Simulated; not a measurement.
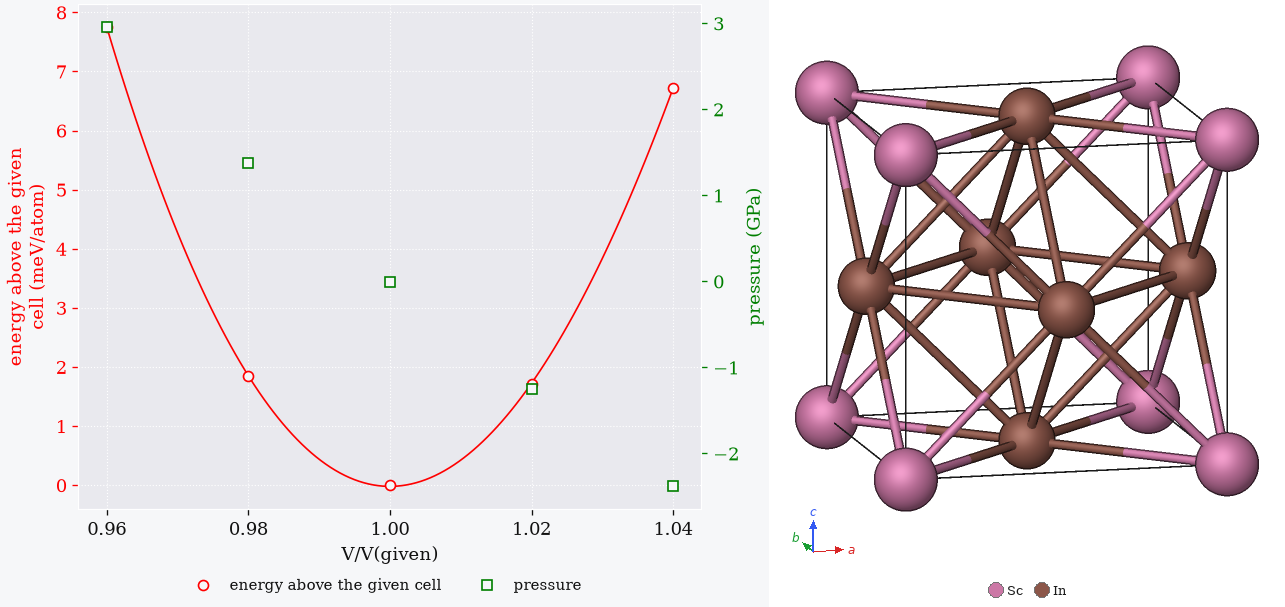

The picture above shows the energy above the given cell and pressure against V/V(given) for ScIn₃, space group Pm-3m (No. 221) (cell built by us, not taken from a database). The conventional cell is drawn beside the plot.

Cell as given: a = 4.453 Å, b = 4.453 Å, c = 4.453 Å, α = 90.00°, β = 90.00°, γ = 90.00°; 4 atoms.

Computed with an electronic-structure code: plane-wave density functional theory, PAW datasets, Gaussian smearing 0.05 eV: equation of state, the given cell scaled in volume with shape and atoms relaxed at each volume (as far as symmetry leaves them free); third-order Birch-Murnaghan fit. Level: PBEsol, no spin polarisation.

PAW set soft_2; wave cutoff 420 eV; k mesh 8×8×8.

V(given) is 22.08 Å³/atom.

**Give the fitted equation-of-state parameters.**

A third-order Birch–Murnaghan fit gives V0 = 22.08 Å³/atom, B0 = 65.5 GPa and B′ = 4.4.

**What does the pressure do across the range?**

It falls from 2.956 GPa at V/V(given) 0.96 to −2.383 GPa at 1.04, and changes sign near 1.00.

**Is there a gap?**

No, the levels on the k mesh show a metal at every point.

Time and hardware: 5 of the runs behind this (PBEsol single point; inputs of 4 atoms) took 3 to 14 s of wall time each (median 3.4 s), on 4 threads (processor not recorded). Launch command: `dft run input.yaml --threads 4 --pin off --max-ram 4096MiB --backend cpu --events-out ev --progress --plain --runs-dir out`. The program was a development build.
